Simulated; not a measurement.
# Geometry relaxation, with input and output: AlAs (part 1 of 2)

AlAs (4 atoms in the cell), computed with DFT, PBE, PAW with the program's default frozen-core files, scalar-relativistic, no spin polarisation.

The structure was built on a prototype by a generator; it need not be a known phase. Its volume is 0.78 times that of the source entry. It belongs to a series of runs on one base structure; here: NiAs relaxed under pressure, PAW files. Figures and captions count atoms from 1; the log counts them from 0 in places.

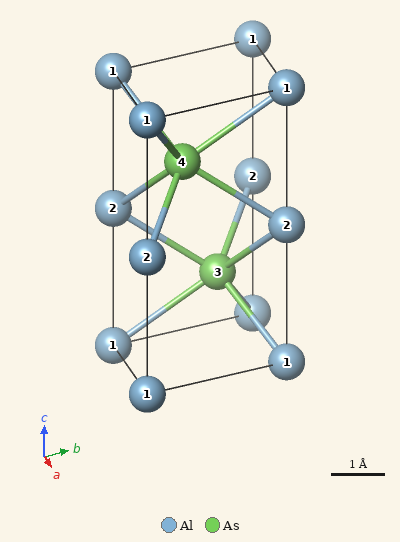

Fig. 1: The starting structure (ball-and-stick view of the cell of the calculation, seen slightly off an axis; atoms are numbered from 1 in the order of the input). Near neighbours in the crystal (not all of them lie inside the picture): Al has 6 As at 2.44 Å; As has 6 Al at 2.44 Å.

**The input**
```yaml
crystal:
  lattice:
    - [3.5128256728, 0.0, 0.0]
    - [-1.7564128364, 3.0421962717, 0.0]
    - [0.0, 0.0, 5.4448797928]
  atoms:
    - { symbol: Al, position: [0.0, 0.0, 0.0] }
    - { symbol: Al, position: [0.0, 0.0, 0.5] }
    - { symbol: As, position: [0.3333333333, 0.6666666667, 0.25] }
    - { symbol: As, position: [0.6666666667, 0.3333333333, 0.75] }
kpoints:
  mp_grid: { grid: [11, 11, 6] }
scf:
  occupations: { method: fermi_dirac, width: 0.05 }
hamiltonian:
  xc: pbe
  pseudopotentials: { kind: paw }
output:
  forces: true
  stress: true
  eigenvalues: true
relax:
  f_tol: 0.005
  max_steps: 40
  cell: { p_target: 34.0, stress_tol: 0.03 }
```

Launch command:
```bash
dft run input.yaml --threads 1 --pin off --max-ram 3584MiB --backend cpu --events-out ev --progress --plain --runs-dir out
```

**Log**
```
Engine: dft, x86_64-unknown-linux-gnu
Pseudopotentials: kind: paw
Pseudopotential: Al, paw, valence charge 3, recommended cutoff 420 eV (normal), Al.paw
Pseudopotential: As, paw, valence charge 15, recommended cutoff 420 eV (normal), As.paw
Functional definition: PBE
  parameter kappa = 0.804
  parameter beta = 0.06672455060314922
  exchange = pbe_x(kappa = kappa, mu = beta*pi^2/3)
  correlation = pbe_c(beta = beta)
Crystal: 4 atoms, lattice volume = 58.188 Å³
Basis set: ecut = 420 eV, 1105 PW (Γ), exchange–correlation on 48×48×80 points (8 copies of the dense FFT grid, shifted against one another)
Bands: 22, of which v1, the nominal top of the filled ones, is band 18 counted from 1 (17 counted from 0)
Symmetry: 24 space group operations
Space group: P63/mmc (ITA 194), of the structure as read, at distance tolerance 3.9e-5 Å
k-points: 64 of 726
Non-local potential: Al, projectors of the file, l = 0: 2, l = 1: 2, l = 2: 1
Non-local potential: As, projectors of the file, l = 0: 2, l = 1: 2, l = 2: 3, l = 3: 1
PAW form: soft (Blöchl's): semilocal exchange-correlation on the pseudo side does not see the compensation charge
PAW one-centre angular grid: Al, 110 points (default); XC on 64 Gauss nodes
PAW one-centre angular grid: As, 590 points (default); XC on 64 Gauss nodes
Initial density: superposition of atomic densities (neutral atoms: chi_scale 0, normalization atom), corrected by the library's trained network
Initial wavefunctions: pseudopotential atomic-orbital guess
Functional: x = pbe(κ = 0.804, μ = 0.2195149727645171), c = pbe(β = 0.06672455060314922)
SCF iter   1: F=—  HF=-10786.852620 eV  |F-HF|=—  |Δ(HF+E_count)|=         —  Δρ=2.25e-3  dr2=2.41e-3  ethr=1.77e-3  ⟨swp⟩=6.3  Hψ=6799  notcnv=0
preconditioner: auto → Kerker (q_TF=auto, 2.518 Å⁻¹)  [metal: Δε(μ)=0.096 eV  Ē_g=9.636 eV  σ=0.050 eV  W_gap=0.39  n_scr=22 (ndim 8)  ℏωp=19.5 eV  f_vac=0.000  D(μ)=0.44/eV (n_scr^D=2)]
SCF iter   2: F=—  HF=-10786.851995 eV  |F-HF|=—  |Δ(HF+E_count)|=   6.26e-4  Δρ=1.27e-3  dr2=8.13e-4  ethr=6.68e-6  ⟨swp⟩=2.3  Hψ=2311  notcnv=0
SCF iter   3: F=—  HF=-10786.852006 eV  |F-HF|=—  |Δ(HF+E_count)|=   1.10e-5  Δρ=4.65e-4  dr2=1.40e-4  ethr=2.26e-6  ⟨swp⟩=2.0  Hψ=2525  notcnv=0
SCF iter   4: F=—  HF=-10786.851867 eV  |F-HF|=—  |Δ(HF+E_count)|=   1.38e-4  Δρ=1.49e-4  dr2=1.27e-5  ethr=3.90e-7  ⟨swp⟩=2.0  Hψ=2553  notcnv=0
SCF iter   5: F=—  HF=-10786.851787 eV  |F-HF|=—  |Δ(HF+E_count)|=   8.06e-5  Δρ=4.61e-5  dr2=1.23e-6  ethr=3.53e-8  ⟨swp⟩=2.0  Hψ=2561  notcnv=0
SCF iter   6: F=—  HF=-10786.851786 eV  |F-HF|=—  |Δ(HF+E_count)|=   5.11e-7  Δρ=1.56e-5  dr2=1.32e-7  ethr=3.42e-9  ⟨swp⟩=2.0  Hψ=2556  notcnv=0
SCF iter   7: F=-10786.851786 eV  HF=-10786.851786 eV  |F-HF|=1.95e-8  |Δ(HF+E_count)|=   7.10e-8  Δρ=4.37e-6  dr2=9.05e-9  ethr=2.78e-10  ⟨swp⟩=4.2  Hψ=5107  notcnv=0
SCF 1 converged in 7 iterations: F = -10786.851786 eV  dr2 = 9.05e-9
  greatest PAW one-centre occupation: 0.999 electrons in one spin orbital (limit 2), on the As atom at site 3 (counted from 0), in its partial waves of l = 2
relax step   1: F+E_penalty+E_count = -10786.85178616 eV  Δ(F+E_penalty+E_count) = +0.000e0 eV  max|allowed force component| = 1.966e-17 eV/Å  Δτ_max = 0.0000 Å  P = +34.402 GPa  Ω = 58.188 Å³  (7 SCF iters, dr2 threshold 1.00e-7 eV, accepted)
Crystal: 4 atoms, lattice volume = 58.238 Å³
Basis set: ecut = 420 eV, 1117 PW (Γ), exchange–correlation on 48×48×80 points (8 copies of the dense FFT grid, shifted against one another)
Initial density: handed on by an earlier stage of this run
Initial wavefunctions: those handed on with the density
iter 1 solved again at ethr=5.08e-6 eV; its pass at ethr=3.10e-3 eV (dr2=1.83e-3 eV) is discarded
SCF iter   1: F=—  HF=-10786.883392 eV  |F-HF|=—  |Δ(HF+E_count)|=         —  Δρ=1.88e-3  dr2=1.78e-3  ethr=5.08e-6  ⟨swp⟩=1.6  Hψ=7865  notcnv=0
preconditioner: auto → Kerker (q_TF=auto, 2.518 Å⁻¹)  [metal: Δε(μ)=0.081 eV  Ē_g=9.625 eV  σ=0.050 eV  W_gap=0.38  n_scr=22 (ndim 8)  ℏωp=19.5 eV  f_vac=0.000  D(μ)=0.59/eV (n_scr^D=2)]
SCF iter   2: F=—  HF=-10786.883188 eV  |F-HF|=—  |Δ(HF+E_count)|=   2.03e-4  Δρ=1.17e-3  dr2=7.27e-4  ethr=4.94e-6  ⟨swp⟩=1.0  Hψ=1408  notcnv=0
SCF iter   3: F=—  HF=-10786.883071 eV  |F-HF|=—  |Δ(HF+E_count)|=   1.17e-4  Δρ=1.56e-4  dr2=1.92e-5  ethr=2.02e-6  ⟨swp⟩=2.2  Hψ=1825  notcnv=0
SCF iter   4: F=—  HF=-10786.883031 eV  |F-HF|=—  |Δ(HF+E_count)|=   4.03e-5  Δρ=9.68e-5  dr2=7.35e-6  ethr=5.34e-8  ⟨swp⟩=2.0  Hψ=2541  notcnv=0
SCF iter   5: F=—  HF=-10786.883031 eV  |F-HF|=—  |Δ(HF+E_count)|=   1.03e-7  Δρ=3.28e-5  dr2=8.23e-7  ethr=2.04e-8  ⟨swp⟩=2.3  Hψ=2362  notcnv=0
SCF iter   6: F=-10786.883031 eV  HF=-10786.883031 eV  |F-HF|=7.16e-9  |Δ(HF+E_count)|=   1.74e-7  Δρ=5.47e-6  dr2=1.85e-8  ethr=1.11e-9  ⟨swp⟩=5.1  Hψ=5673  notcnv=0
SCF 2 converged in 6 iterations: F = -10786.883031 eV  dr2 = 1.85e-8
relax step   2: F+E_penalty+E_count = -10786.88303123 eV  Δ(F+E_penalty+E_count) = -3.125e-2 eV  max|allowed force component| = 1.850e-17 eV/Å  Δτ_max = 0.0000 Å  P = +34.051 GPa  Ω = 58.238 Å³  energy of the carried Pulay correction = -4.097e-5 eV  (6 SCF iters, dr2 threshold 4.00e-7 eV, accepted)
Crystal: 4 atoms, lattice volume = 58.177 Å³
Basis set: ecut = 420 eV, 1099 PW (Γ), exchange–correlation on 48×48×80 points (8 copies of the dense FFT grid, shifted against one another)
iter 1 solved again at ethr=1.87e-6 eV; its pass at ethr=3.10e-3 eV (dr2=6.73e-4 eV) is discarded
SCF iter   1: F=—  HF=-10786.870562 eV  |F-HF|=—  |Δ(HF+E_count)|=         —  Δρ=1.11e-3  dr2=6.68e-4  ethr=1.87e-6  ⟨swp⟩=1.7  Hψ=8107  notcnv=0
preconditioner: auto → Kerker (q_TF=auto, 2.519 Å⁻¹)  [metal: Δε(μ)=0.071 eV  Ē_g=9.621 eV  σ=0.050 eV  W_gap=0.33  n_scr=22 (ndim 8)  ℏωp=19.5 eV  f_vac=0.000  D(μ)=0.43/eV (n_scr^D=2)]
SCF iter   2: F=—  HF=-10786.870499 eV  |F-HF|=—  |Δ(HF+E_count)|=   6.34e-5  Δρ=7.15e-4  dr2=2.94e-4  ethr=1.86e-6  ⟨swp⟩=1.0  Hψ=1408  notcnv=0
SCF iter   3: F=—  HF=-10786.870453 eV  |F-HF|=—  |Δ(HF+E_count)|=   4.60e-5  Δρ=1.07e-4  dr2=8.15e-6  ethr=8.16e-7  ⟨swp⟩=2.8  Hψ=2349  notcnv=0
SCF iter   4: F=—  HF=-10786.870449 eV  |F-HF|=—  |Δ(HF+E_count)|=   3.95e-6  Δρ=6.93e-5  dr2=3.14e-6  ethr=2.26e-8  ⟨swp⟩=2.0  Hψ=2535  notcnv=0
SCF iter   5: F=-10786.870449 eV  HF=-10786.870449 eV  |F-HF|=6.14e-8  |Δ(HF+E_count)|=   4.66e-7  Δρ=1.71e-5  dr2=1.76e-7  ethr=1.11e-9  ⟨swp⟩=3.0  Hψ=5408  notcnv=0
SCF 3 converged in 5 iterations: F = -10786.870449 eV  dr2 = 1.76e-7
relax step   3: F+E_penalty+E_count = -10786.87044935 eV  Δ(F+E_penalty+E_count) = +1.258e-2 eV  max|allowed force component| = 2.776e-17 eV/Å  Δτ_max = 0.0000 Å  P = +34.124 GPa  Ω = 58.177 Å³  energy of the carried Pulay correction = -4.239e-5 eV  (5 SCF iters, dr2 threshold 4.00e-7 eV, accepted)
Crystal: 4 atoms, lattice volume = 58.237 Å³
iter 1 solved again at ethr=4.47e-7 eV; its pass at ethr=3.10e-3 eV (dr2=1.61e-4 eV) is discarded
SCF iter   1: F=—  HF=-10786.885331 eV  |F-HF|=—  |Δ(HF+E_count)|=         —  Δρ=5.46e-4  dr2=1.59e-4  ethr=4.47e-7  ⟨swp⟩=2.0  Hψ=7756  notcnv=0
preconditioner: auto → Kerker (q_TF=auto, 2.518 Å⁻¹)  [metal: Δε(μ)=0.113 eV  Ē_g=9.617 eV  σ=0.050 eV  W_gap=0.48  n_scr=22 (ndim 8)  ℏωp=19.5 eV  f_vac=0.000  D(μ)=0.42/eV (n_scr^D=2)]
SCF iter   2: F=—  HF=-10786.885299 eV  |F-HF|=—  |Δ(HF+E_count)|=   3.15e-5  Δρ=3.49e-4  dr2=6.83e-5  ethr=4.41e-7  ⟨swp⟩=1.0  Hψ=1408  notcnv=0
SCF iter   3: F=—  HF=-10786.885291 eV  |F-HF|=—  |Δ(HF+E_count)|=   8.39e-6  Δρ=5.36e-5  dr2=2.15e-6  ethr=1.90e-7  ⟨swp⟩=2.9  Hψ=2598  notcnv=0
SCF iter   4: F=—  HF=-10786.885289 eV  |F-HF|=—  |Δ(HF+E_count)|=   1.36e-6  Δρ=3.41e-5  dr2=7.43e-7  ethr=1.11e-9  ⟨swp⟩=6.0  Hψ=6630  notcnv=0
SCF iter   5: F=-10786.885290 eV  HF=-10786.885290 eV  |F-HF|=1.09e-8  |Δ(HF+E_count)|=   1.16e-7  Δρ=7.60e-6  dr2=3.06e-8  ethr=1.11e-9  ⟨swp⟩=4.5  Hψ=4852  notcnv=0
SCF 4 converged in 5 iterations: F = -10786.885290 eV  dr2 = 3.06e-8
relax step   4: F+E_penalty+E_count = -10786.88528956 eV  Δ(F+E_penalty+E_count) = -1.484e-2 eV  max|allowed force component| = 2.313e-17 eV/Å  Δτ_max = 0.0000 Å  P = +33.977 GPa  Ω = 58.237 Å³  energy of the carried Pulay correction = -5.034e-5 eV  (5 SCF iters, dr2 threshold 4.00e-7 eV, accepted)
Crystal: 4 atoms, lattice volume = 58.228 Å³
iter 1 solved again at ethr=2.17e-9 eV; its pass at ethr=3.10e-3 eV (dr2=7.82e-7 eV) is discarded
SCF iter   1: F=—  HF=-10786.883472 eV  |F-HF|=—  |Δ(HF+E_count)|=         —  Δρ=4.04e-5  dr2=7.73e-7  ethr=2.17e-9  ⟨swp⟩=2.0  Hψ=7576  notcnv=0
preconditioner: auto → Kerker (q_TF=auto, 2.518 Å⁻¹)  [metal: Δε(μ)=0.114 eV  Ē_g=9.619 eV  σ=0.050 eV  W_gap=0.48  n_scr=22 (ndim 8)  ℏωp=19.5 eV  f_vac=0.000  D(μ)=0.42/eV (n_scr^D=2)]
SCF iter   2: F=—  HF=-10786.883455 eV  |F-HF|=—  |Δ(HF+E_count)|=   1.70e-5  Δρ=2.58e-5  dr2=3.23e-7  ethr=2.15e-9  ⟨swp⟩=2.4  Hψ=1843  notcnv=0
SCF iter   3: F=—  HF=-10786.883455 eV  |F-HF|=—  |Δ(HF+E_count)|=   2.66e-9  Δρ=4.69e-6  dr2=1.48e-8  ethr=8.96e-10  ⟨swp⟩=2.9  Hψ=2665  notcnv=0
SCF iter   4: F=-10786.883455 eV  HF=-10786.883455 eV  |F-HF|=1.51e-10  |Δ(HF+E_count)|=   1.41e-8  Δρ=2.13e-6  dr2=2.21e-9  ethr=2.87e-11  ⟨swp⟩=4.0  Hψ=5116  notcnv=0
SCF 5 converged in 4 iterations: F = -10786.883455 eV  dr2 = 2.21e-9
relax step   5: F+E_penalty+E_count = -10786.88345486 eV  Δ(F+E_penalty+E_count) = +1.835e-3 eV  max|allowed force component| = 3.007e-17 eV/Å  Δτ_max = 0.0000 Å  P = +34.003 GPa  Ω = 58.228 Å³  energy of the carried Pulay correction = -4.848e-5 eV  (4 SCF iters, dr2 threshold 1.03e-8 eV, accepted)
Initial wavefunctions: pseudopotential atomic-orbital guess (no wavefunctions were taken with the density)
iter 1 solved again at ethr=3.98e-8 eV; its pass at ethr=3.10e-3 eV (dr2=1.43e-5 eV) is discarded
SCF iter   1: F=—  HF=-10786.883665 eV  |F-HF|=—  |Δ(HF+E_count)|=         —  Δρ=3.20e-5  dr2=4.20e-8  ethr=3.98e-8  ⟨swp⟩=2.9  Hψ=10087  notcnv=0
preconditioner: auto → Kerker (q_TF=auto, 2.518 Å⁻¹)  [metal: Δε(μ)=0.114 eV  Ē_g=9.618 eV  σ=0.050 eV  W_gap=0.48  n_scr=22 (ndim 8)  ℏωp=19.5 eV  f_vac=0.000  D(μ)=0.42/eV (n_scr^D=2)]
SCF iter   2: F=—  HF=-10786.883649 eV  |F-HF|=—  |Δ(HF+E_count)|=   1.58e-5  Δρ=1.69e-5  dr2=1.25e-8  ethr=1.17e-10  ⟨swp⟩=2.0  Hψ=1921  notcnv=0
SCF iter   3: F=—  HF=-10786.883649 eV  |F-HF|=—  |Δ(HF+E_count)|=   3.67e-7  Δρ=9.19e-7  dr2=2.70e-10  ethr=3.47e-11  ⟨swp⟩=2.0  Hψ=1918  notcnv=0
SCF iter   4: F=—  HF=-10786.883649 eV  |F-HF|=—  |Δ(HF+E_count)|=  2.73e-10  Δρ=3.88e-7  dr2=7.92e-11  ethr=1.00e-12  ⟨swp⟩=1.0  Hψ=1408  notcnv=0
SCF iter   5: F=-10786.883649 eV  HF=-10786.883649 eV  |F-HF|=1.82e-12  |Δ(HF+E_count)|=  4.55e-11  Δρ=6.13e-8  dr2=1.88e-12  ethr=1.00e-12  ⟨swp⟩=4.2  Hψ=6023  notcnv=0
SCF 6 converged in 5 iterations: F = -10786.883649 eV  dr2 = 1.88e-12
relax step   6: F+E_penalty+E_count = -10786.88364918 eV  Δ(F+E_penalty+E_count) = -1.943e-4 eV  max|allowed force component| = 2.660e-17 eV/Å  Δτ_max = 0.0000 Å  P = +34.008 GPa  Ω = 58.228 Å³  stress off target by 2.30e-2 GPa  SCF on the basis re-selected at this cell (its energy is not comparable with the rows above)  (5 SCF iters)
```

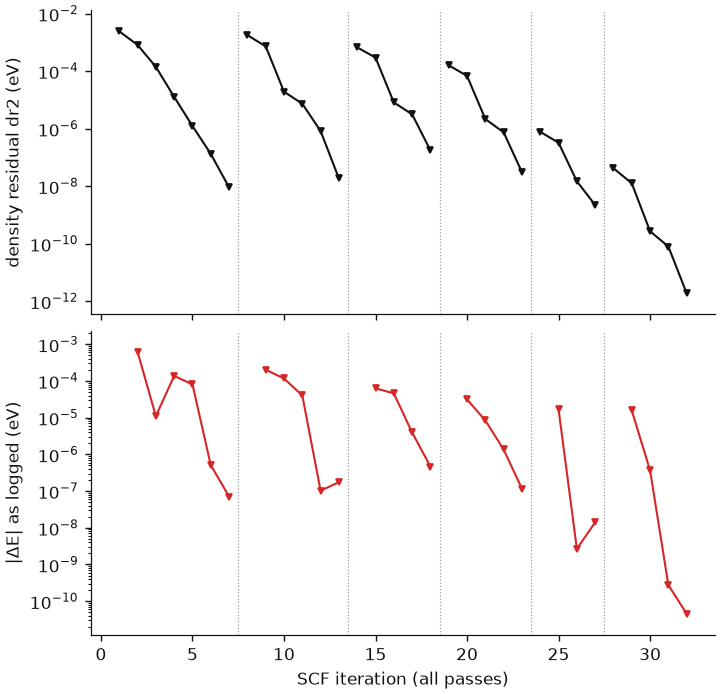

Fig. 2: Convergence of the self-consistent field: density residual dr2 and size of the energy change against the SCF iteration. The dotted lines part the SCF passes of the relaxation: geometry steps, rejected trials and re-solves on a re-selected basis. The 6 passes take 4 to 7 iterations each, 32 in all.

Run time: the run behind this (4 atoms in its input) took 18 s on one thread of Intel Xeon Platinum 8488C (Sapphire Rapids), with a peak memory of 0.43 GiB. The host was shared, so the time is rough. The program was a development build.
